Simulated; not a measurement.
System: NiCl₂, space group P4_2/mnm (No. 136) (cell built by us, not taken from a database).

Structure:
```xyz
6
Lattice="5.7219 0.0000 0.0000 0.0000 5.7219 0.0000 0.0000 0.0000 3.5890" Properties=species:S:1:pos:R:3 pbc="T T T"
Ni    0.0000    0.0000    0.0000
Ni    2.8609    2.8609    1.7945
Cl    1.7497    1.7497    0.0000
Cl    3.9722    3.9722    0.0000
Cl    4.6106    1.1113    1.7945
Cl    1.1113    4.6106    1.7945
```

How it was computed, with an electronic-structure code: several magnetic starts of one crystal ranked at fixed atoms, signs over the magnetic atoms (u up, d down); plane-wave DFT of a periodic cell. Level: r2SCAN.

cell charge 0 e; exact exchange fraction 0; potentials PAW default; wave cutoff 500 eV; k mesh 6x6x10; occupation rule Gaussian; occupation width 0.01 eV.

Key: 1 = non-magnetic; 2 = ferromagnetic; 3 = antiferromagnetic (signs ud).

What does the calculation give for the energy above the lowest of each magnetic start?

Among these starts the lowest is no. 3; the next, no. 2, is 25 meV/atom higher.

```json
{"magnetic start": "no. 1", "energy above the lowest (meV/atom)": "344", "largest site moment (μB)": "0.000", "final order": "non-magnetic"}
{"magnetic start": "no. 2", "energy above the lowest (meV/atom)": "25", "largest site moment (μB)": "1.643", "final order": "ferromagnetic"}
{"magnetic start": "no. 3", "energy above the lowest (meV/atom)": "0", "largest site moment (μB)": "1.577", "final order": "antiferromagnetic"}
```

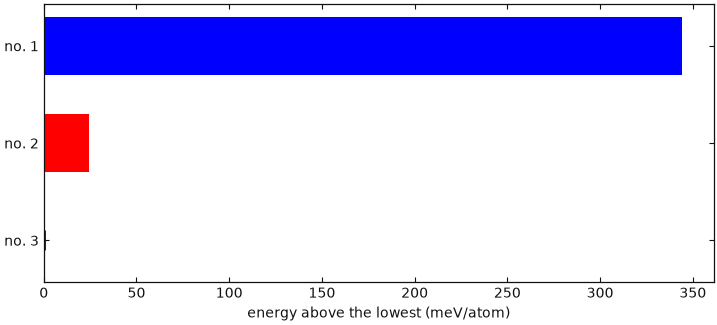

Note: not tested for a lower state; the state may not be the lowest.

Run times: 3 timed runs behind this (r2SCAN single point; inputs of 6 atoms) needed 48 s to 3.5 min of wall time each, on one thread of Arm Neoverse V1. Launch command: `dft run input.yaml --threads 1 --pin off --max-ram 2560MiB --backend cpu --events-out ev --progress --plain --runs-dir out`. The hosts were shared with other jobs. The program was a development build.
